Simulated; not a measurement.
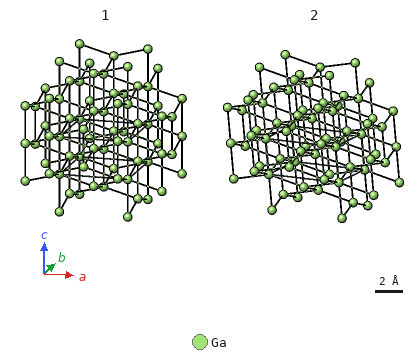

Two geometries of crystalline Ga (a generated structure, set up in I4_1/amd), drawn at one scale. One is the start of a relaxation, the other its converged end. A ball-and-stick model of the conventional cell (2 times the calculation's cell), repeated 1 × 1 × 2 with one cell outlined, seen slightly off an axis. Lengths and directions refer to the drawn axes.

All numbers below come from DFT, PBE, plane waves (420 eV) with PAW, scalar-relativistic. Set-up: plane-wave cutoff 420 eV; k-point mesh 12 × 12 × 8; occupations fermi dirac; smearing width 0.1 eV; no spin polarisation; cell and atoms relaxed; force threshold 0.01 eV/Å; at most 60 steps.

Question: Which one is relaxed?

Answer: Structure 2 is the relaxed one. Phase: beta-Sn type. The largest moves relative to the cell, 0.072 Å, are those of Ga atoms. The volume changes by −5.4 %, with a = b 5.322 → 5.348 Å (+0.5 %), c 2.906 → 2.808 Å (−3.4 %), α 90.0° → 97.9°, β 90.0° → 97.9°, γ 90.0° → 80.3°. Near-neighbour distances that change, for instance: Ga–Ga 2.906 → 2.808 Å, Ga–Ga 2.758 → 2.766 Å. Among the angles between lasting bonds that change: Ga–Ga–Ga 94.0° → 110.5°, Ga–Ga–Ga 94.0° → 84.5°, Ga–Ga–Ga 105.3° → 97.0°. The space group (tolerance 0.01 Å) goes from I4_1/amd (No. 141) to C2/c (No. 15). The energy falls by 34.2 meV per atom in 12 accepted moves (15 points after the start). The largest force component goes from 0.00038 to 0.00032 eV/Å. The pressure goes from −1.80 to 0.00 GPa. The line search rejected the trial step at point 8 of the run, counted from 0. The SCF was repeated twice at an unchanged geometry on a basis and grid sized afresh for the cell, which shifted the energy by 0.5 meV per atom at most. Cost: 5.8 min on 1 thread of Intel(R) Xeon(R) Platinum 8259CL CPU @ 2.50GHz (Skylake/Cascade Lake), with other jobs on the host, peak memory 0.68 GiB.
